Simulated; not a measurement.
EuS: single-point calculation

The run: single-point calculation of EuS (Fm-3m, 4 atoms in the cell). Method and program: DFT PBEsol+U, scalar-relativistic, plane waves, PAW, Ueff = 6 eV on Eu f, spin-polarised.

It belongs to a series of runs on one base structure; here: antiferromagnetic, doubled cell, propagation vector (0, 0, 1/2). Figures and captions count atoms from 1; the log counts them from 0 in places.

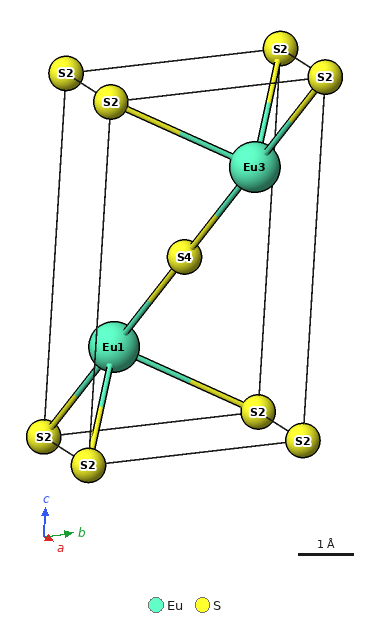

**Figure 1.** The structure (ball-and-stick view of the reduced cell, seen slightly off an axis; atoms are numbered from 1 in the order of the input). Near neighbours in the crystal (not all of them lie inside the picture): Eu has 6 S at 2.98 Å; S has 6 Eu at 2.98 Å.

**Input**
```yaml
crystal:
  lattice:
    - [0.0, 2.978501867, 2.978501867]
    - [2.978501867, 0.0, 2.978501867]
    - [5.957003734, 5.957003734, 0.0]
  atoms:
    - { symbol: Eu, position: [0.5, 0.5, 0.25], spin: 7.0 }
    - { symbol: S, position: [0.0, 0.0, 0.0] }
    - { symbol: Eu, position: [0.5, 0.5, 0.75], spin: -7.0 }
    - { symbol: S, position: [0.0, 0.0, 0.5] }
basis:
  ecutwfc: 420
  ecutrho_ratio: 4
kpoints:
  mp_grid: { grid: [8, 8, 4] }
hamiltonian:
  xc: pbesol
  hubbard: { sites: [{ species: Eu, l: f, u_eff: 6.0 }] }
scf:
  occupations: { method: gaussian, width: 0.05 }
  lower_state_search: "off"
output:
  forces: true
  stress: true
  eigenvalues: true
  populations: true
  hubbard: { sites: [{ species: Eu, l: f }] }
  write_density: true
  write_potential: true
  elf: true
  volumetric_format: npy
magnetization:
  spin_polarized: true
checkpoint:
  read: start.run
  write: ck
  compress: false
  write_wavefunctions: false
  write_every: 100000
```

Run on 4 threads of Arm Neoverse V1, 24 GiB of memory available, shared host.

Launched with:
```bash
dft run input.yaml --threads 4 --pin off --max-ram 9216MiB --backend cpu --events-out ev --progress --plain --runs-dir out
```

**Log**
```
Eu: projections on atomic orbitals take those of the free atom [Kr 4d10] 4f7 5s2 5p6 5d0 6s2, of charge +0.00 (hamiltonian.pseudopotentials.projection_atoms); the dataset's partial waves leave at most 1.0e-3 of an orbital's norm unspanned inside its sphere
S: projections on atomic orbitals take those of the free atom [Ne] 3s2 3p4, of charge +0.00 (hamiltonian.pseudopotentials.projection_atoms); the dataset's partial waves leave at most 1.6e-7 of an orbital's norm unspanned inside its sphere
Engine: dft, aarch64-unknown-linux-gnu
Pseudopotentials: kind: paw
Pseudopotential: Eu, paw, valence charge 17, recommended cutoff 420 eV (normal), Eu.paw
Pseudopotential: S, paw, valence charge 6, recommended cutoff 420 eV (normal), S.paw
Functional definition: PBEsol
  exchange = pbesol_x
  correlation = pbesol_c
Crystal: 4 atoms, lattice volume = 105.695 Å³
Basis set: ecut = 420 eV, 2093 PW (Γ), exchange–correlation on 60×60×120 points (8 copies of the dense FFT grid, shifted against one another)
Bands: 36, of which v1, the nominal top of the filled ones, is band 23 counted from 1 (22 counted from 0)
Symmetry: 12 space group operations
Space group: R-3m (ITA 166), of the structure as read, at distance tolerance 4.7e-5 Å
Magnetic group: BNS 166.102 (UNI 1332), of the structure as read, at distance tolerance 4.7e-5 Å
k-points: 35 of 256
Non-local potential: Eu, projectors of the file, l = 0: 3, l = 1: 2, l = 2: 2, l = 3: 3
Non-local potential: S, projectors of the file, l = 0: 2, l = 1: 2, l = 2: 2
PAW form: soft (Blöchl's): semilocal exchange-correlation on the pseudo side does not see the compensation charge
PAW frozen core: Eu, regenerated for the run's functional, and the local potential with it (the file was generated under x = pbe(κ = 0.804, μ = 0.2195149727645171), c = pbe(β = 0.06672455060314922))
PAW frozen core: S, regenerated for the run's functional, and the local potential with it (the file was generated under x = pbe(κ = 0.804, μ = 0.2195149727645171), c = pbe(β = 0.06672455060314922))
PAW one-centre angular grid: Eu, 590 points (default); XC on 64 Gauss nodes
PAW one-centre angular grid: S, 110 points (default); XC on 64 Gauss nodes
Initial density: read from a saved state, or passed on in memory by an earlier SCF of this step, an earlier step, the calling program or the single point that the run made first
Starting moments: Σ|m| = 14 μB on 2 of 4 sites; this step starts from the density that it was given
Initial wavefunctions: pseudopotential atomic-orbital guess
Functional: x = pbesol(κ = 0.804, μ = 0.12345679012345678), c = pbesol(β = 0.046)
the translation (0, 0, 0.5) carries every atom to within crystal.symmetry.tolerance of an atom of its element with the starting moment reversed, but both spin channels are solved: the run starts from a saved state that isn't shown to keep it, or this solve from the single point that its walk made first
iter 1 solved again at ethr=3.35e-7 eV; its pass at ethr=3.10e-3 eV (dr2=1.54e-4 eV) is discarded
SCF iter   1: F=—  HF=-19106.847410 eV  |F-HF|=—  |Δ(HF+E_count)|=         —  Δρ=1.68e-4 (↑1.68e-4 ↓1.68e-4)  dr2=1.42e-4  dr2_m=5.64e-6  M=0.000 μB ∫|m|=14.170 μB  β_m=0.30  ethr=3.35e-7  ⟨swp⟩=4.2  Hψ=19081  notcnv=0
preconditioner: auto → Resta (q_TF=auto, 2.375 Å⁻¹)  ε∞=4.4  [insulator: Δε(μ)=1.161 eV  Ē_g=12.660 eV  σ=0.050 eV  W_gap=1.00  n_scr=28 (ndim 8)  ℏωp=23.4 eV  f_vac=0.000  D(μ)=0.00/eV (n_scr^D=0)  ε∞_Penn≈4.4]
spin=Collinear: Resta preconditioning applied to the charge; magnetization (m = ρ↑ − ρ↓) channel mixes plain (no charge-response kernel on spin).
SCF iter   2: F=—  HF=-19106.847384 eV  |F-HF|=—  |Δ(HF+E_count)|=   2.52e-5  Δρ=9.79e-5 (↑9.77e-5 ↓9.79e-5)  dr2=5.48e-5  dr2_m=1.38e-6  M=0.000 μB ∫|m|=14.170 μB  β_m=0.50  ethr=3.10e-7  ⟨swp⟩=1.0  Hψ=2520  notcnv=0
SCF iter   3: F=—  HF=-19106.847374 eV  |F-HF|=—  |Δ(HF+E_count)|=   1.06e-5  Δρ=3.33e-5 (↑3.30e-5 ↓3.33e-5)  dr2=4.72e-6  dr2_m=1.87e-7  M=0.000 μB ∫|m|=14.170 μB  β_m=0.54  ethr=1.19e-7  ⟨swp⟩=2.0  Hψ=2949  notcnv=0
SCF iter   4: F=—  HF=-19106.847374 eV  |F-HF|=—  |Δ(HF+E_count)|=   1.45e-8  Δρ=1.30e-5 (↑1.30e-5 ↓1.29e-5)  dr2=8.41e-7  dr2_m=9.86e-9  M=0.000 μB ∫|m|=14.170 μB  β_m=0.65  ethr=1.03e-8  ⟨swp⟩=2.5  Hψ=3914  notcnv=0
SCF iter   5: F=-19106.847374 eV  HF=-19106.847374 eV  |F-HF|=1.92e-8  |Δ(HF+E_count)|=   1.79e-7  Δρ=3.47e-6 (↑3.38e-6 ↓3.47e-6)  dr2=5.10e-8  dr2_m=1.79e-9  M=0.000 μB ∫|m|=14.170 μB  ethr=2.17e-10  ⟨swp⟩=11.7  Hψ=19071  notcnv=0
SCF 1 converged in 5 iterations: F = -19106.847374 eV  dr2 = 5.10e-8
  greatest PAW one-centre occupation: 1.000 electrons in one spin orbital (limit 2), on the Eu atom at site 0 (counted from 0), in its partial waves of l = 0
SCF converged after 5 iterations
Magnetization: 0.0000 μB (23.0000 up, 23.0000 down)
Absolute magnetization: 14.1702 μB (∫|ρ↑−ρ↓|, with the PAW one-centre terms)
Spin contamination: 7.0174 ħ² per cell (⟨S²⟩ above its minimum at these occupations)
Per-site moments (μB) at R_I (Å): [(6.861023408493556, 1.2286320201374998), (-7.984590949655085e-9, 1.2286320201374998), (-6.861023606617838, 1.2286320201374998), (-7.984591147807789e-9, 1.2286320201374998)]
Free energy (F): -19106.847374 eV
Harris-Foulkes:  -19106.847374 eV  (|F-HF|=1.92e-8)
Internal energy: -19106.847374 eV  (E = F + TS)
E sigma→0 (E₀):  -19106.847374 eV
Fermi energy:    9.099608 eV
--- Per-component energies (eV) ---
  E_band       = -41.961361
  E_kinetic    = 915.580884
  E_local      = -4334.571897  (includes V_loc(G=0)·N_el)
  E_nonlocal   = 1022.911249
  E_hartree    = 1722.046451
  E_xc         = -543.858008
  E_vxc        = -579.232746  (∫ρ·V_xc dr)
  E_hubbard    = 0.255593  (on-site DFT+U / exact-exchange correction)
  E_vhub       = -41.393960  (the Hubbard potential's part of the band-sum identity)
  E_paw        = -13751.222439  (= ΣΔE_a)
  E_vpaw       = -469.347677  (= ΣTr[D̂ρ^β])
  E_aug_tail   = 0.000003  (compensation charges beyond the density's cutoff)
  E_ewald      = -4139.286771
  E_core_change = 1.297561  (= ΣΔE_core)
  E_smearing   = -0.000000  (= −TS)
  E_closure    = 0.000000  (closes the sum)
  Σ components = -19106.847374   (vs F -19106.847374, Δ=0.00e0)
--- Forces (eV/Å), atoms counted from 1 ---
  atom   1  Eu     0.00000000     0.00000000     0.00000000
  atom   2  S      0.00000005     0.00000005    -0.00000005
  atom   3  Eu     0.00000000     0.00000000     0.00000000
  atom   4  S     -0.00000005    -0.00000005     0.00000005
  max |Σ_I F_I| component: 0.00e0 eV/Å
--- Stress (GPa, compression-positive) ---
       -2.005661       0.037757      -0.037757
        0.037757      -2.005661      -0.037757
       -0.037757      -0.037757      -2.005661
  P = ⅓ Tr σ = -2.0057 GPa (-20.057 kbar)
--- Band table (eV; the first three rows and the last of 70) ---
  k-point 0 ↑: bands = ["-30.6746", "-27.5691", "-9.6816", "-9.4911", "-9.4911", "-7.4215", "-7.1618", "-7.1618", "-3.2205", "-2.2680", "4.9403", "6.4314", "6.4314", "7.0539", "7.0539", "7.0559", "7.6988", "7.7741", "7.7741", "7.8516", "8.4965", "8.5178", "8.5178", "11.2490", "11.6661", "11.6661", "11.6680", "12.6193", "12.6193", "13.2705", "13.9727", "14.5935", "14.5935", "16.8111", "16.8111", "17.1595"]
  k-point 1 ↑: bands = ["-30.6745", "-27.5691", "-9.6748", "-9.4911", "-9.4911", "-7.4434", "-7.1618", "-7.1618", "-3.0824", "-2.4068", "5.2173", "6.5231", "6.5231", "6.7395", "7.0087", "7.0087", "7.6915", "7.7716", "7.7716", "7.8517", "8.2208", "8.3418", "8.3418", "11.5853", "11.9203", "11.9203", "12.0742", "12.6357", "13.1296", "13.1296", "13.8839", "13.8839", "14.3557", "16.0381", "16.0381", "17.5515"]
  k-point 2 ↑: bands = ["-30.6745", "-27.5691", "-9.6679", "-9.4911", "-9.4911", "-7.4651", "-7.1618", "-7.1618", "-2.8011", "-2.6886", "5.8979", "5.9783", "6.6624", "6.6624", "6.9181", "6.9181", "7.6824", "7.7690", "7.7690", "7.8517", "8.0677", "8.1787", "8.1787", "11.6576", "12.1598", "12.3671", "12.3671", "13.1232", "13.1232", "13.3899", "13.6567", "14.0964", "14.0964", "14.8181", "14.8181", "17.8908"]
  k-point 34 ↓: bands = ["-30.6646", "-27.5547", "-9.6970", "-9.6259", "-9.5793", "-7.4791", "-7.3621", "-7.2835", "-2.5585", "-2.5169", "5.7359", "5.7672", "6.5137", "6.5242", "6.5781", "6.6023", "7.7521", "7.7699", "7.7821", "7.8228", "7.8303", "7.8695", "7.8760", "12.2451", "12.6876", "12.6945", "12.7846", "14.0938", "14.2729", "14.9643", "14.9986", "15.4219", "15.9752", "17.3233", "17.5157", "17.8418"]
Occupation matrices written to [file]
--- Löwdin populations: 4 sites ---
  site symbol       q [e]    m [muB]
     0     Eu     16.7068     7.0548
     1      S      6.2615    -0.0000
     2     Eu     16.7068    -7.0548
     3      S      6.2615    -0.0000
  spilling = 0.001380 (of n_electrons = 46.000000)
--- Occupation matrices: 2 shells (run DFT+U table (all-electron-ortho-atomic); ε = 2.00e-2, under-converged) ---
  Eu0 f_4F: site group Oh (m-3m); on the run's cell D3d (-3m)
  Eu0 f_4F up     Tr n = 6.9707  λ = 0.994 0.994 0.995 0.997 0.997 0.997 0.997  [7× z3 0.14 (T1u 0.43) T1u(0.43)/Eu(0.57)]
  Eu0 f_4F dn     Tr n = 0.0135  λ = 0.000 0.001 0.001 0.001 0.003 0.003 0.003  [7× z3 0.14 (T1u 0.43) T1u(0.43)/Eu(0.57)]
  Eu2 f_4F: site group Oh (m-3m); on the run's cell D3d (-3m)
  Eu2 f_4F up     Tr n = 0.0135  λ = 0.000 0.001 0.001 0.001 0.003 0.003 0.003  [7× z3 0.14 (T1u 0.43) T1u(0.43)/Eu(0.57)]
  Eu2 f_4F dn     Tr n = 6.9707  λ = 0.994 0.994 0.995 0.997 0.997 0.997 0.997  [7× z3 0.14 (T1u 0.43) T1u(0.43)/Eu(0.57)]
  Tr n, λ and their labels are of the run-group-symmetrised matrices; stabiliser: 24 of 48 elements of G0×{1,Θ} (closed), max defect 2.1e-8 at τ = 6.6e-3
```

**File populations.tsv**
```
# site	symbol	l	j	q_up	q_dn
# orbitals = lowdin
# n_electrons = 46.000000
# spilling = 0.001380
# projection_atom_Eu: [Kr 4d10] 4f7 5s2 5p6 5d0 6s2
# projection_atom_S: [Ne] 3s2 3p4
0	Eu	0_5S	-	0.975682	0.978848
0	Eu	0_6S	-	0.197574	0.178149
0	Eu	1_5P	-	2.991440	2.985676
0	Eu	2_5D	-	0.742077	0.665236
0	Eu	3_4F	-	6.974041	0.018082
1	S	0_3S	-	0.794994	0.794994
1	S	1_3P	-	2.335734	2.335734
2	Eu	0_5S	-	0.978848	0.975682
2	Eu	0_6S	-	0.178148	0.197574
2	Eu	1_5P	-	2.985676	2.991440
2	Eu	2_5D	-	0.665236	0.742077
2	Eu	3_4F	-	0.018082	6.974041
3	S	0_3S	-	0.794994	0.794994
3	S	1_3P	-	2.335734	2.335734
```

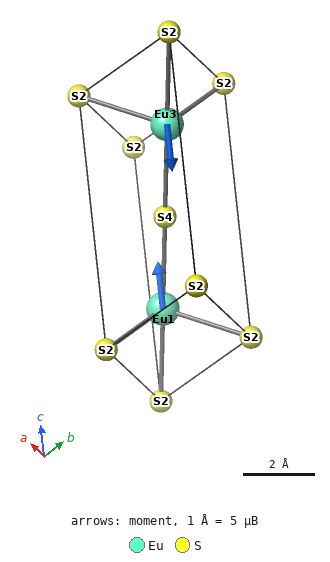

**Figure 2.** Magnetic moments of the sites as blue arrows (ball-and-stick view of the reduced cell, seen at an oblique angle; atoms are numbered from 1 in the order of the input); small moments hardly show. The run is collinear, so the axis drawn is arbitrary. Site moments: Eu3 (−6.86 μB); Eu1 (6.86 μB). They are counted near the atoms and needn't add up to the moment of the cell.

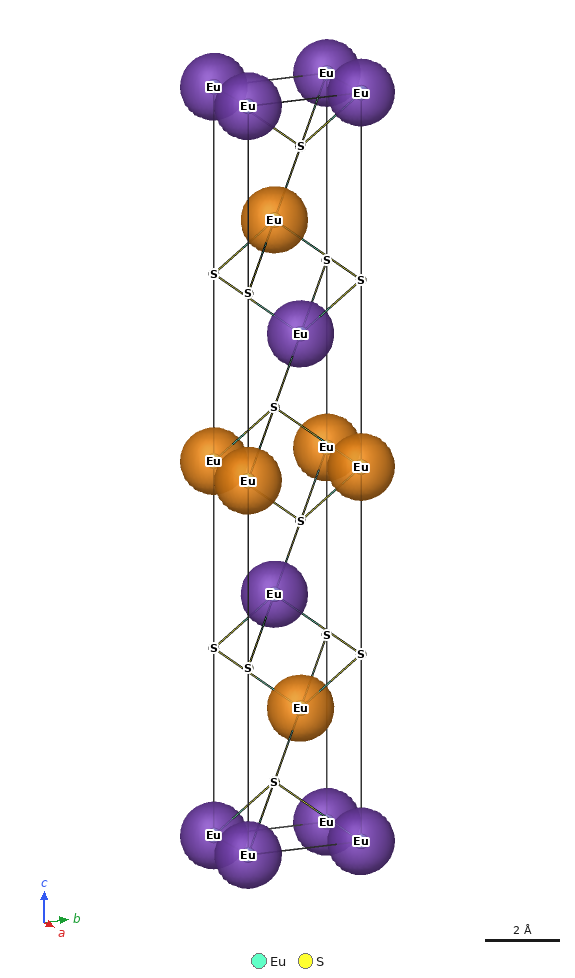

**Figure 3.** Isosurfaces of the spin density at +0.2 (orange) and −0.2 e/Å³ (purple), seen slightly off an axis. Sticks mark near contacts. The outline is the cell set on symmetry axes of the magnetic structure. The cell of the calculation (4 atoms) carries 0.0 μB net. The plotted fields are those of the smooth pseudo-waves, so they aren't physical inside the PAW spheres.

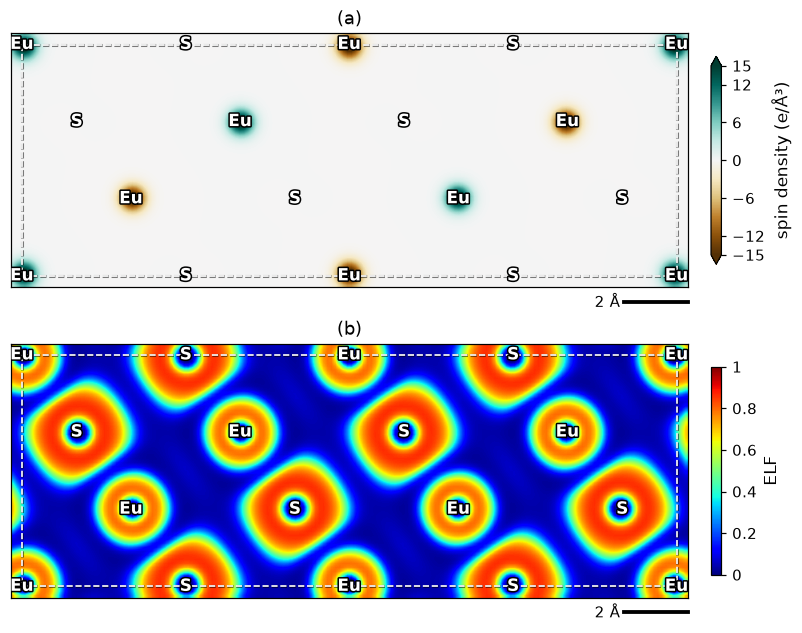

**Figure 4.** (a) magnetisation density (up minus down); (b) electron localisation function on the (110) plane of the conventional cell of the magnetic structure. The section cuts through Eu and S sites. The strong features right at Eu lie inside the PAW spheres (semicore, d or f shells) and say nothing about bonding. The cell of the calculation (4 atoms) carries 0.0 μB net.

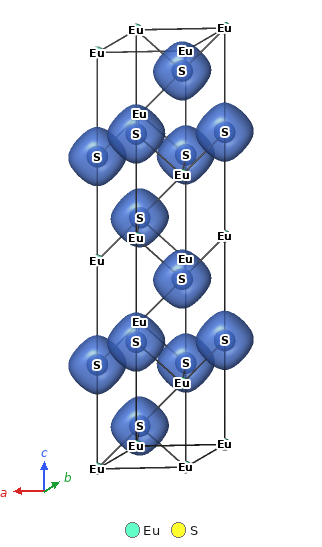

**Figure 5.** Isosurface of the electron localisation function at 0.65 (blue), seen at an oblique angle. Core shells and regions of very low density are left out. Sticks mark near contacts. The outline is the cell set on symmetry axes of the magnetic structure. Profiles from the grid: Eu–S (2.98 Å): the ELF peaks at about 0.85 in the valence shell of S, 0.9 Å from its nucleus, and drops to about 0.10 between the two atoms (a largely ionic contact).

**Key numbers**

```json
{"quantity": "outcome", "value": "converged"}
{"quantity": "space group (tolerance 0.01 Å)", "value": "Fm-3m (225)"}
{"quantity": "electrons treated", "value": "46"}
{"quantity": "free energy", "value": "−19106.8474 eV"}
{"quantity": "Fermi energy", "value": "9.100 eV"}
{"quantity": "gap on the k-point mesh", "value": "1.16 eV"}
{"quantity": "net moment of the cell", "value": "0.00 μB"}
{"quantity": "integrated absolute moment", "value": "14.17 μB"}
{"quantity": "pressure", "value": "−2.01 GPa"}
{"quantity": "largest force (length of the vector)", "value": "under 0.001 eV/Å"}
{"quantity": "wall time", "value": "5.8 s (CPU time 21 s)"}
{"quantity": "peak memory", "value": "0.66 GiB"}
```

**Notes**

The program warns: no lower state was ruled out. DFT+U on an f shell has many self-consistent states, and spin–orbit coupling is left out here.
